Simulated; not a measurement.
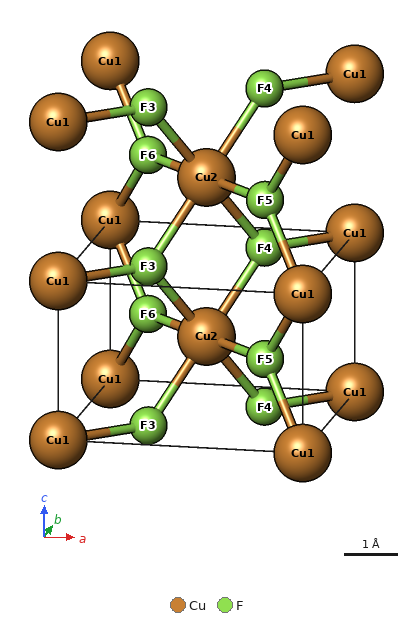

Figure 1. The structure (ball-and-stick view of the cell of the calculation, repeated 1 × 1 × 2, seen slightly off an axis; atoms are numbered from 1 in the order of the input). Near neighbours in the crystal (not all of them lie inside the picture): Cu has 6 F at 2.06 Å; F has 3 Cu at 2.06 Å.

**Mending a single-point calculation on CuF2**

System: CuF2 (P4₂/mnm, 6 atoms in the cell).
Method of run 1: DFT, r2SCAN, plane waves, PAW.

The structure is a generated one, with these elements put on the sites of a known structure type; it need not be a known phase. Text and figures count atoms from 1; the logs count them from 0 in places.

**Input file, run 1**
```yaml
crystal:
  lattice:
    - [4.78566552, 0.0, 0.0]
    - [0.0, 4.78566552, 0.0]
    - [0.0, 0.0, 3.14586525]
  atoms:
    - { symbol: Cu, position: [0.0, 0.0, 0.0], spin: 0.8 }
    - { symbol: Cu, position: [0.5, 0.5, 0.5], spin: 0.8 }
    - { symbol: F, position: [0.304, 0.304, 0.0] }
    - { symbol: F, position: [0.696, 0.696, 0.0] }
    - { symbol: F, position: [0.804, 0.196, 0.5] }
    - { symbol: F, position: [0.196, 0.804, 0.5] }
kpoints:
  mp_grid: { grid: [4, 4, 6], shift: [0, 0, 0] }
magnetization:
  spin_polarized: true
scf:
  occupations: { method: gaussian, width: 0.0766 }
  mixing: { algorithm: anderson, beta: 1.5, ndim: 1, preconditioner: none }
  max_iter: 100
hamiltonian:
  pseudopotentials: { kind: paw }
  xc: r2scan
basis:
  ecutwfc: 500
output:
  forces: true
  stress: true
  eigenvalues: true
```

Command:
```bash
dft run input.yaml --threads 1 --pin off --max-ram 2560MiB --backend cpu --events-out ev --progress --plain --runs-dir out
```

Hardware: 1 CPU thread, shared host.

**Output (run 1)**
```
Error: invalid value for `scf.mixing.beta`: must be finite and in (0, 1]; got 1.5
```

Question: What went wrong, and how is the input to be mended?

Answer: This input holds a deliberate fault: mixing far too strong (`scf.mixing`). Undamped mixing lets the charge slosh. The program refused the input: “invalid value for `scf.mixing.beta`: must be finite and in (0, 1]; got 1.5”

A run of the same system that converges differs from this input as follows (lines with − go, lines with + come):
```diff
-  mixing: { algorithm: anderson, beta: 1.5, ndim: 1, preconditioner: none }
-  max_iter: 100
```

**Output, shortened to warnings, some set-up lines, iterations and results (run 2)**
```
Basis set: ecut = 500 eV, 1851 PW (Γ), exchange–correlation on 144×144×96 points (64 copies of the dense FFT grid, shifted against one another)
Symmetry: 16 space group operations
k-points: 24 of 96
Initial density: superposition of atomic densities (chi_scale 0.1, normalization cell, long waves kept (reshape's long-wave potential 0.02 eV rms))
[...]
SCF iter   1: F=—  HF=-16507.326389 eV  |F-HF|=—  |Δ(HF+E_count)|=         —  Δρ=1.94e-1 (↑8.24e-2 ↓1.94e-1)  dr2=3.97e1  dr2_τ=7.96e-2  dr2_m=2.36e0  M=0.898 μB ∫|m|=0.916 …
SCF iter   2: F=—  HF=-16499.536483 eV  |F-HF|=—  |Δ(HF+E_count)|=    7.79e0  Δρ=4.15e-2 (↑2.29e-2 ↓4.15e-2)  dr2=2.19e0  dr2_τ=8.72e-2  dr2_m=1.35e-1  M=1.553 μB ∫|m|=1.567 …
SCF iter   3: F=—  HF=-16499.398037 eV  |F-HF|=—  |Δ(HF+E_count)|=   1.38e-1  Δρ=2.42e-2 (↑2.42e-2 ↓2.42e-2)  dr2=4.92e-1  dr2_τ=1.13e-2  dr2_m=2.13e-1  M=1.919 μB ∫|m|=1.945 …
SCF iter   4: F=—  HF=-16499.620111 eV  |F-HF|=—  |Δ(HF+E_count)|=   2.22e-1  Δρ=1.56e-2 (↑1.39e-2 ↓1.56e-2)  dr2=2.15e-1  dr2_τ=3.07e-3  dr2_m=4.61e-2  M=2.000 μB ∫|m|=2.064 …
SCF iter   5: F=—  HF=-16500.076105 eV  |F-HF|=—  |Δ(HF+E_count)|=   4.56e-1  Δρ=8.39e-3 (↑8.39e-3 ↓8.32e-3)  dr2=7.73e-2  dr2_τ=8.41e-4  dr2_m=5.91e-4  M=2.000 μB ∫|m|=2.107 …
[... 10 lines ...]
SCF iter  16: F=—  HF=-16500.420159 eV  |F-HF|=—  |Δ(HF+E_count)|=   2.82e-6  Δρ=2.30e-5 (↑1.62e-5 ↓2.30e-5)  dr2=4.11e-7  dr2_τ=4.64e-9  dr2_m=1.12e-8  M=2.000 μB ∫|m|=2.114 …
SCF iter  17: F=—  HF=-16500.420160 eV  |F-HF|=—  |Δ(HF+E_count)|=   3.11e-7  Δρ=1.46e-5 (↑1.16e-5 ↓1.46e-5)  dr2=2.06e-7  dr2_τ=2.73e-9  dr2_m=3.16e-9  M=2.000 μB ∫|m|=2.114 …
SCF iter  18: F=—  HF=-16500.420160 eV  |F-HF|=—  |Δ(HF+E_count)|=   5.08e-8  Δρ=1.10e-5 (↑9.79e-6 ↓1.10e-5)  dr2=8.70e-8  dr2_τ=1.87e-9  dr2_m=9.90e-10  M=2.000 μB …
SCF iter  19: F=-16500.420160 eV  HF=-16500.420160 eV  |F-HF|=7.57e-8  |Δ(HF+E_count)|=   2.68e-7  Δρ=5.19e-6 (↑5.19e-6 ↓5.16e-6)  dr2=2.19e-8  dr2_τ=5.49e-10  dr2_m=6.28e-10 …
SCF 1 converged in 19 iterations: F = -16500.420160 eV  dr2 = 2.19e-8
this state was not tested for a lower state beside it, because the mixer in use, unlike msr1, does not test its closes by its own steps (another_mixer; see scf.mixing.algorithm and scf.lower_state_search)
SCF converged after 19 iterations
Magnetization: 2.0000 μB (34.0000 up, 32.0000 down)
Absolute magnetization: 2.1092 μB (∫|ρ↑−ρ↓|, with the PAW one-centre terms)
Spin contamination: 0.0033 ħ² per cell (⟨S²⟩ above its minimum at these occupations)
Per-site moments (μB) at R_I (Å): [(0.7713747946757363, 0.8487013166540074), (0.7713747946757364, 0.8487013166540074), (0.12143865388511854, 0.8487013166540074), (0.12143865388511856, 0.8487013166540075), (0.12143865388511857, 0.8487013166540074), (0.12143865388511833, 0.8487013166540074)]
Free energy (F): -16500.420160 eV
Harris-Foulkes:  -16500.420160 eV  (|F-HF|=7.57e-8)
Internal energy: -16500.413146 eV  (E = F + TS)
E sigma→0 (E₀):  -16500.416653 eV
Entropy (-TS):   -0.007014 eV (-1.169 meV/atom)
Fermi energy:    5.628651 eV
--- Per-component energies (eV) ---
  E_band       = -1308.555978
  E_kinetic    = 1414.137030
  E_local      = -12859.991272  (includes V_loc(G=0)·N_el)
  E_nonlocal   = 1087.553087
  E_hartree    = 5478.457245
  E_xc         = -477.505210
  E_vxc        = -701.816404  (∫ρ·V_xc dr)
  E_paw        = -4166.827113  (= ΣΔE_a)
  E_vpaw       = -1255.391260  (= ΣTr[D̂ρ^β])
  E_aug_tail   = 0.004127  (compensation charges beyond the density's cutoff)
  E_vtau       = 50.025372  (kinetic-family band-sum trace: ∫τ·v_τ [+ j·A + Jᵃ·Aᵃ] dr)
  E_ewald      = -6975.513258
  E_core_change = -0.727782  (= ΣΔE_core)
  E_smearing   = -0.007014  (= −TS)
  E_closure    = -0.000000  (closes the sum)
  Σ components = -16500.420160   (vs F -16500.420160, Δ=0.00e0)
--- Forces (eV/Å), atoms counted from 1 ---
  atom   1  Cu     0.00000000    -0.00000000    -0.00000000
  atom   2  Cu    -0.00000000     0.00000000    -0.00000000
  atom   3  F      0.18917149     0.18917149     0.00000000
  atom   4  F     -0.18917149    -0.18917149    -0.00000000
  atom   5  F      0.18917149    -0.18917149     0.00000000
  atom   6  F     -0.18917149     0.18917149    -0.00000000
  max |Σ_I F_I| component: 1.67e-16 eV/Å
--- Stress (GPa, compression-positive) ---
       -6.557071       0.000000      -0.000000
        0.000000      -6.557071       0.000000
       -0.000000       0.000000      -9.474054
  P = ⅓ Tr σ = -7.5294 GPa (-75.294 kbar)
```

**The two runs side by side**

| quantity | run 1 | run 2 |
| --- | --- | --- |
| outcome | refused | converged |
| free energy per atom (eV) | – | −2750.0700 |
| net moment of the cell (μB) | – | 2.00 |
| absolute moment of the cell (μB) | – | 2.11 |
| pressure (GPa) | – | −7.53 |
| volume per atom (Å³) | – | 12.01 |
| largest force (eV/Å) | – | 0.268 |
| SCF iterations | – | 19 |
| irreducible k-points | – | 24 |
| plane waves at Γ | – | 1851 |

Notes on run 2: The program warns: no lower state was ruled out. The cell is under a tension of 7.5 GPa at this level, so it is not at its volume of zero pressure.
